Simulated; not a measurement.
Consider YbAg.

The calculation's input:

```
crystal:
  lattice:
    - [3.0679656341, 0.0, 0.0]
    - [0.0, 3.0679656341, 0.0]
    - [0.0, 0.0, 4.3436257447]
  atoms:
    - { symbol: Yb, position: [0.0, 0.0, 0.0] }
    - { symbol: Ag, position: [0.5, 0.5, 0.5] }
basis:
  ecutwfc: 420
kpoints:
  mp_grid: { grid: [14, 14, 14] }
hamiltonian:
  xc: pbesol
scf:
  occupations: { method: gaussian, width: 0.15 }
output:
  forces: true
  stress: true
  eigenvalues: true
  write_density: true
  write_potential: true
  elf: true
  volumetric_format: npy
```

Command:

```sh
dft run input.yaml --threads 2 --pin off --max-ram 5120MiB --backend cpu --events-out ev --progress --plain --runs-dir out
```

Below, planes, directions and counts refer to the conventional cell (a = 3.07 Å, b = 3.07 Å, c = 4.34 Å, α = 90.00°, β = 90.00°, γ = 90.00°).

Space group P4/mmm; a generated structure, not necessarily the stable one; built by placing these elements on a known structure type; computed pressure about 6 GPa in this cell; computed without spin polarisation; no Hubbard U on the f states and no spin–orbit coupling.

Method: DFT PBEsol, scalar-relativistic, plane waves, PAW.

### Predict the valence pseudo-density and electron localisation function between the atoms.

Yb–Yb (3.07 Å): ρ is about 0.13 e/Å³ halfway; the ELF is about 0.05 at the midpoint: no shared electron pair shows on this line.
Ag–Ag (3.07 Å): ρ at the midpoint is about 0.19 e/Å³; the ELF is about 0.20 at the midpoint (no shared electron pair shows on this line).
Yb–Ag (3.07 Å): ρ at the midpoint is about 0.17 e/Å³; the ELF is about 0.20 at the midpoint (no shared electron pair shows on this line).

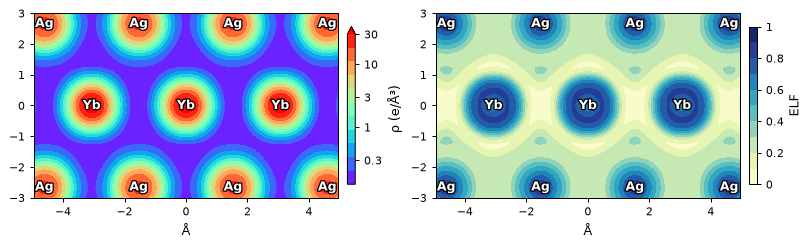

Computed valence pseudo-density and electron localisation function on the (011̄) plane of the conventional cell, in this order. 

The PBEsol single point behind this (2 atoms in its input) took 12 s (wall time) on 2 threads of Arm Neoverse V1, with a peak memory of 0.51 GiB. The host was shared, so the time is rough. The program was a development build.
